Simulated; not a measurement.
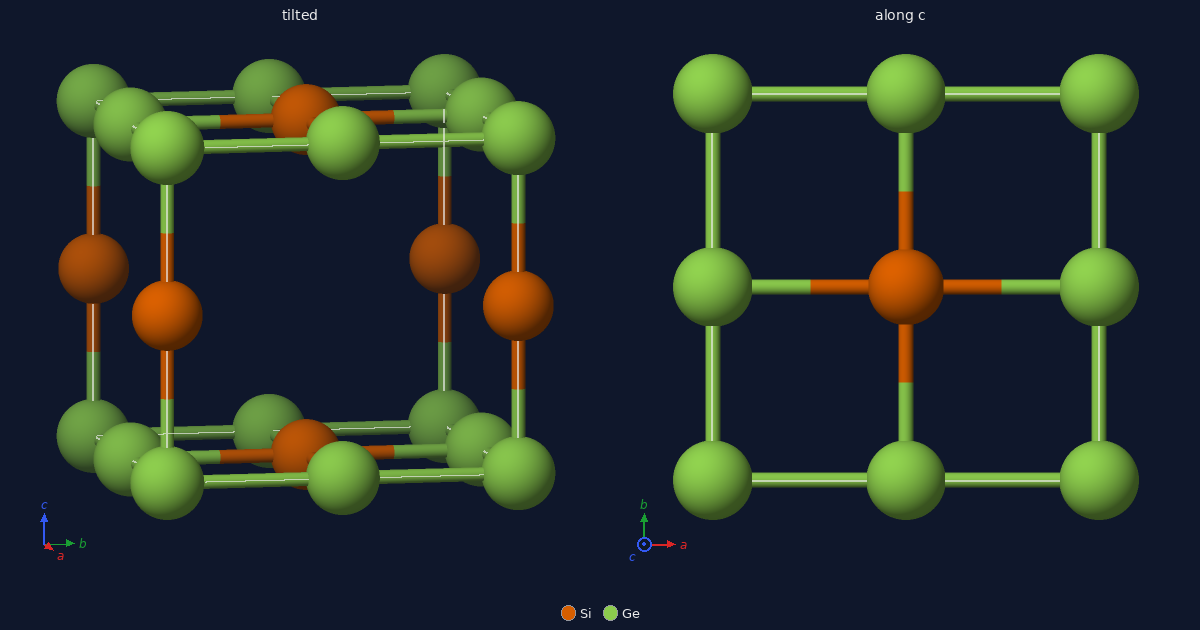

Drawn in the ball-and-stick manner and seen slightly off an axis and along the c axis. The edges of the conventional unit cell are marked. Cell: a = 5.16 Å, b = 5.16 Å, c = 4.86 Å, α = 90.00°, β = 90.00°, γ = 90.00°.

The structure comes from a random cell made by a generator, so it need not be a real form of the compound. Earlier steps of the study may have refined or changed the cell and positions. The program was used for an electronic-structure calculation on it.

### In words:

Its composition is Si$_{2}$Ge$_{3}$. The symmetry is that of P4/mmm (No. 123), on a primitive tetragonal lattice. There are 5 atoms in the cell: 2 Si, 3 Ge. Si takes two kinds of site: 1b with two Ge in a linear arrangement at about 2.4 Å; 1c with four Ge in a square planar arrangement at about 2.6 Å. Ge takes two kinds of site: 1a with four Ge and two Si in a distorted octahedral arrangement (about 2.6 Å to Ge, 2.4 Å to Si); 2f with two Si and two Ge in a square planar arrangement (about 2.6 Å to Si, 2.6 Å to Ge). The bonds build a three-dimensional framework.

Calculation details: unnamed code, DFT PBE, scalar-relativistic, plane waves, PAW; plane waves up to 420 eV, the zone sampled with 8×8×8 points, Gaussian smearing of 0.1 eV, no spin polarisation.

### Is the electronic structure metallic or gapped?

No gap: in this calculation bands cross the Fermi level.

### How charged are the atoms, by the Bader scheme?

Si +0.07 to +0.11 e; Ge -0.14 to -0.02 e.

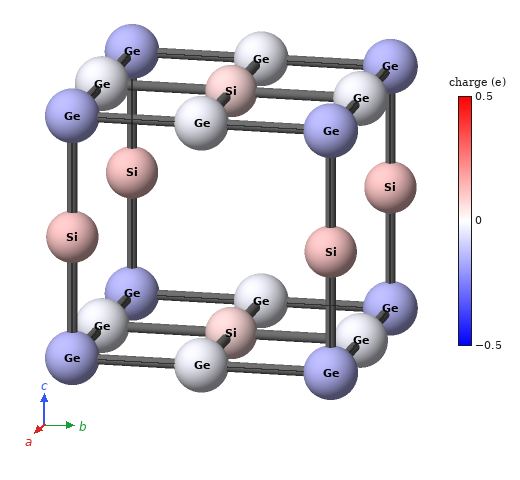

The atoms coloured by those charges. The run's cell of 5 atoms is drawn.

### Is the structure in equilibrium?

Yes. All forces vanish to within 0.01 eV/Å. The pressure is 0.0 GPa, close to zero.

Cost: the PBE single point behind this (5 atoms in its input) took 94 s of wall time on one thread of Arm Neoverse V2, with a peak memory of 0.63 GiB. Launch command: `dft run input.yaml --threads 1 --pin off --max-ram 2048MiB --backend cpu --events-out ev --progress --plain --runs-dir out`. The host was shared, so the time is rough. The program was a development build.
